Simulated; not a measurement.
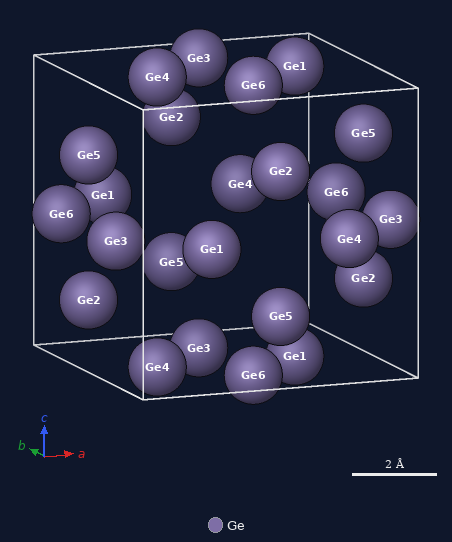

Fig. 1: The structure (spheres-only view of the cell 2 times as large as that of the calculation, set on its symmetry axes, seen slightly off an axis; atoms are numbered from 1 in the order of the input).

**Two runs on Ge**

System: Ge (Im-3m, 6 atoms in the cell).
Method of the first run: DFT, PBE, plane waves, PAW, no spin polarisation.

The structure was made by a generator, so it may or may not be a known phase. Text and figures count atoms from 1; the logs count them from 0 in places.

**Input file, the first run**
```yaml
crystal:
  lattice:
    - [-3.5528161067, 3.5528161067, 3.5528161067]
    - [3.5528161067, -3.5528161067, 3.5528161067]
    - [3.5528161067, 3.5528161067, -3.5528161067]
  atoms:
    - { symbol: Ge, position: [0.5, 0.75, 0.25] }
    - { symbol: Ge, position: [0.75, 0.25, 0.5] }
    - { symbol: Ge, position: [0.75, 0.5, 0.25] }
    - { symbol: Ge, position: [0.5, 0.25, 0.75] }
    - { symbol: Ge, position: [0.25, 0.75, 0.5] }
    - { symbol: Ge, position: [0.25, 0.5, 0.75] }
basis:
  ecutwfc: 420
kpoints:
  mp_grid: { grid: [8, 8, 8] }
hamiltonian:
  xc: pbe
scf:
  occupations: { method: gaussian, width: 0.1 }
  mixing: { preconditioner: ldos }
output:
  forces: true
  eigenvalues: true
  stress: true
```

Command:
```bash
dft run input.yaml --threads 1 --pin off --max-ram 2560MiB --backend cpu --events-out ev --progress --plain --runs-dir out
```

Hardware: 1 thread of Arm Neoverse V1, 24 GiB of memory available, shared host.

**Output, shortened to warnings, some set-up lines, iterations and results (the first run)**
```
Basis set: ecut = 420 eV, 3511 PW (Γ), exchange–correlation on 90×90×90 points (8 copies of the dense FFT grid, shifted against one another)
Symmetry: 48 space group operations
k-points: 29 of 512
Initial density: superposition of atomic densities (neutral atoms: chi_scale 0, normalization atom), corrected by the library's trained network
[...]
SCF iter   1: F=—  HF=-25768.825389 eV  |F-HF|=—  |Δ(HF+E_count)|=         —  Δρ=2.18e-3  dr2=2.34e-2  ethr=1.77e-3  ⟨swp⟩=6.1  Hψ=5191  notcnv=0  defer=1
SCF iter   2: F=—  HF=-25768.825863 eV  |F-HF|=—  |Δ(HF+E_count)|=   4.74e-4  Δρ=1.61e-3  dr2=6.08e-3  ethr=2.78e-5  ⟨swp⟩=2.0  Hψ=3051  notcnv=0  defer=37
SCF iter   3: F=—  HF=-25768.822091 eV  |F-HF|=—  |Δ(HF+E_count)|=   3.77e-3  Δρ=4.21e-4  dr2=2.40e-4  ethr=7.24e-6  ⟨swp⟩=2.0  Hψ=2620  notcnv=0  defer=37
SCF iter   4: F=—  HF=-25768.821759 eV  |F-HF|=—  |Δ(HF+E_count)|=   3.32e-4  Δρ=5.41e-5  dr2=9.48e-6  ethr=2.86e-7  ⟨swp⟩=2.0  Hψ=2619  notcnv=0  defer=37
SCF iter   5: F=—  HF=-25768.821805 eV  |F-HF|=—  |Δ(HF+E_count)|=   4.61e-5  Δρ=1.30e-5  dr2=2.50e-7  ethr=1.13e-8  ⟨swp⟩=2.0  Hψ=1759  notcnv=0  defer=35
SCF iter   6: F=-25768.821805 eV  HF=-25768.821805 eV  |F-HF|=5.75e-9  |Δ(HF+E_count)|=   3.46e-8  Δρ=1.24e-6  dr2=2.99e-9  ethr=1.19e-10  ⟨swp⟩=10.3  Hψ=6462  notcnv=0
SCF 1 converged in 6 iterations: F = -25768.821805 eV  dr2 = 2.99e-9
SCF converged after 6 iterations
Free energy (F): -25768.821805 eV
Harris-Foulkes:  -25768.821805 eV  (|F-HF|=5.75e-9)
Internal energy: -25768.820044 eV  (E = F + TS)
E sigma→0 (E₀):  -25768.820924 eV
Entropy (-TS):   -0.001761 eV (-0.293 meV/atom)
Fermi energy:    5.458303 eV
--- Per-component energies (eV) ---
  E_band       = -1138.581376
  E_kinetic    = 664.513915
  E_local      = -17626.511522  (includes V_loc(G=0)·N_el)
  E_nonlocal   = 2507.397590
  E_hartree    = 7785.953091
  E_xc         = -451.037449
  E_vxc        = -384.200533  (∫ρ·V_xc dr)
  E_paw        = -12115.977411  (= ΣΔE_a)
  E_vpaw       = -1871.687222  (= ΣTr[D̂ρ^β])
  E_aug_tail   = 0.001648  (compensation charges beyond the density's cutoff)
  E_ewald      = -6533.159907
  E_smearing   = -0.001761  (= −TS)
  E_closure    = 0.000000  (closes the sum)
  Σ components = -25768.821805   (vs F -25768.821805, Δ=0.00e0)
--- Forces (eV/Å), atoms counted from 1 ---
  atom   1  Ge     0.00000000    -0.00000000     0.00000000
  atom   2  Ge     0.00000000     0.00000000    -0.00000000
  atom   3  Ge     0.00000000    -0.00000000     0.00000000
  atom   4  Ge     0.00000000     0.00000000    -0.00000000
  atom   5  Ge    -0.00000000    -0.00000000    -0.00000000
  atom   6  Ge    -0.00000000     0.00000000     0.00000000
  max |Σ_I F_I| component: 6.54e-17 eV/Å
--- Stress (GPa, compression-positive) ---
        0.034733      -0.000000       0.000000
        0.000000       0.034733       0.000000
        0.000000       0.000000       0.034733
  P = ⅓ Tr σ = 0.0347 GPa (0.347 kbar)
```

The input of the second run differs as follows (lines with − go, lines with + come):
```diff
-  mixing: { preconditioner: ldos }
+  convergence: { dr2_threshold: 1.0e-20 }
+  max_iter: 75
```

Predict how the results change.

Both reach the same energy, so the change doesn't alter the result. The SCF takes 15 iterations against 6. On the same kind of shared host the second run took about 1.6 times as long.

**Output, shortened to warnings, some set-up lines, iterations and results (the second run)**
```
Basis set: ecut = 420 eV, 3511 PW (Γ), exchange–correlation on 90×90×90 points (8 copies of the dense FFT grid, shifted against one another)
Symmetry: 48 space group operations
k-points: 29 of 512
Initial density: superposition of atomic densities (neutral atoms: chi_scale 0, normalization atom), corrected by the library's trained network
[...]
SCF iter   1: F=—  HF=-25768.825389 eV  |F-HF|=—  |Δ(HF+E_count)|=         —  Δρ=2.18e-3  dr2=2.34e-2  ethr=1.77e-3  ⟨swp⟩=6.1  Hψ=5191  notcnv=0  defer=1
SCF iter   2: F=—  HF=-25768.820341 eV  |F-HF|=—  |Δ(HF+E_count)|=   5.05e-3  Δρ=1.35e-3  dr2=7.91e-3  ethr=2.78e-5  ⟨swp⟩=2.8  Hψ=2917  notcnv=0  defer=6
SCF iter   3: F=—  HF=-25768.823060 eV  |F-HF|=—  |Δ(HF+E_count)|=   2.72e-3  Δρ=1.02e-3  dr2=1.10e-3  ethr=9.42e-6  ⟨swp⟩=2.0  Hψ=2700  notcnv=0  defer=6
SCF iter   4: F=—  HF=-25768.821785 eV  |F-HF|=—  |Δ(HF+E_count)|=   1.27e-3  Δρ=2.77e-4  dr2=9.23e-5  ethr=1.31e-6  ⟨swp⟩=2.0  Hψ=2616  notcnv=0  defer=6
SCF iter   5: F=—  HF=-25768.821764 eV  |F-HF|=—  |Δ(HF+E_count)|=   2.15e-5  Δρ=8.03e-5  dr2=6.06e-6  ethr=1.10e-7  ⟨swp⟩=2.0  Hψ=2617  notcnv=0  defer=6
[... 6 lines ...]
SCF iter  12: F=—  HF=-25768.821805 eV  |F-HF|=—  |Δ(HF+E_count)|=  1.09e-11  Δρ=1.15e-11  dr2=3.17e-19  ethr=9.19e-19 (applied; sched 1.00e-12)  ⟨swp⟩=1.0  Hψ=1395  notcnv=0 …
SCF iter  13: F=—  HF=-25768.821805 eV  |F-HF|=—  |Δ(HF+E_count)|=  1.09e-11  Δρ=6.08e-12  dr2=4.80e-20  ethr=1.00e-12  ⟨swp⟩=6.9  Hψ=2467  notcnv=0
SCF iter  14: F=—  HF=-25768.821805 eV  |F-HF|=—  |Δ(HF+E_count)|=  1.46e-11  Δρ=2.50e-12  dr2=6.13e-21  ethr=1.00e-12  ⟨swp⟩=1.0  Hψ=1595  notcnv=0
SCF iter  15: F=-25768.821805 eV  HF=-25768.821805 eV  |F-HF|=3.64e-12  |Δ(HF+E_count)|=  3.64e-12  Δρ=7.46e-13  dr2=5.45e-22  ethr=1.00e-12  ⟨swp⟩=1.0  Hψ=1595  notcnv=0
SCF 1 converged in 15 iterations: F = -25768.821805 eV  dr2 = 5.45e-22
SCF converged after 15 iterations
Free energy (F): -25768.821805 eV
Harris-Foulkes:  -25768.821805 eV  (|F-HF|=3.64e-12)
Internal energy: -25768.820044 eV  (E = F + TS)
E sigma→0 (E₀):  -25768.820925 eV
Entropy (-TS):   -0.001761 eV (-0.293 meV/atom)
Fermi energy:    5.458303 eV
--- Per-component energies (eV) ---
  E_band       = -1138.580828
  E_kinetic    = 664.514040
  E_local      = -17626.511107  (includes V_loc(G=0)·N_el)
  E_nonlocal   = 2507.397745
  E_hartree    = 7785.952753
  E_xc         = -451.037487
  E_vxc        = -384.200586  (∫ρ·V_xc dr)
  E_paw        = -12115.977730  (= ΣΔE_a)
  E_vpaw       = -1871.688075  (= ΣTr[D̂ρ^β])
  E_aug_tail   = 0.001648  (compensation charges beyond the density's cutoff)
  E_ewald      = -6533.159907
  E_smearing   = -0.001761  (= −TS)
  E_closure    = -0.000000  (closes the sum)
  Σ components = -25768.821805   (vs F -25768.821805, Δ=0.00e0)
--- Forces (eV/Å), atoms counted from 1 ---
  atom   1  Ge    -0.00000000    -0.00000000    -0.00000000
  atom   2  Ge    -0.00000000    -0.00000000     0.00000000
  atom   3  Ge     0.00000000    -0.00000000    -0.00000000
  atom   4  Ge     0.00000000     0.00000000     0.00000000
  atom   5  Ge     0.00000000     0.00000000    -0.00000000
  atom   6  Ge    -0.00000000     0.00000000    -0.00000000
  max |Σ_I F_I| component: 4.60e-17 eV/Å
--- Stress (GPa, compression-positive) ---
        0.034716      -0.000000      -0.000000
        0.000000       0.034716      -0.000000
       -0.000000      -0.000000       0.034716
  P = ⅓ Tr σ = 0.0347 GPa (0.347 kbar)
```

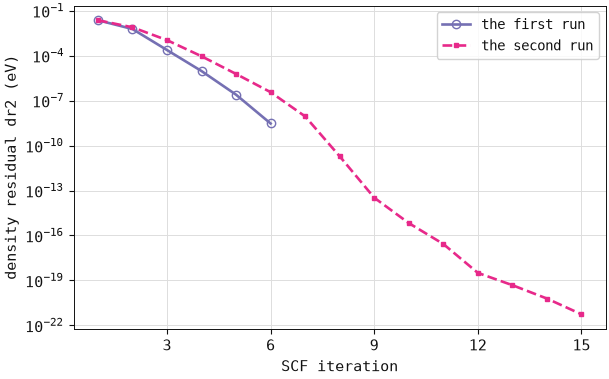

Fig. 2: Convergence of the two runs: density residual dr2 against the SCF iteration. The first run takes 6 iterations in all, and the second run takes 15.

**The two runs side by side**

| quantity | the first run | the second run |
| --- | --- | --- |
| outcome | converged | converged |
| free energy per atom (eV) | −4294.8036 | −4294.8036 |
| gap on the mesh (eV) | 0.00 | 0.00 |
| pressure (GPa) | 0.03 | 0.03 |
| largest force (eV/Å) | 0.000 | 0.000 |
| SCF iterations | 6 | 15 |
| irreducible k-points | 29 | 29 |
| plane waves at Γ | 3511 | 3511 |
| wall time (shared host) | 12 s | 20 s |

For the second run: A setting was made wrong on purpose: an extremely tight threshold (`scf.convergence.dr2_threshold`). The threshold was met all the same, at the cost of more iterations.
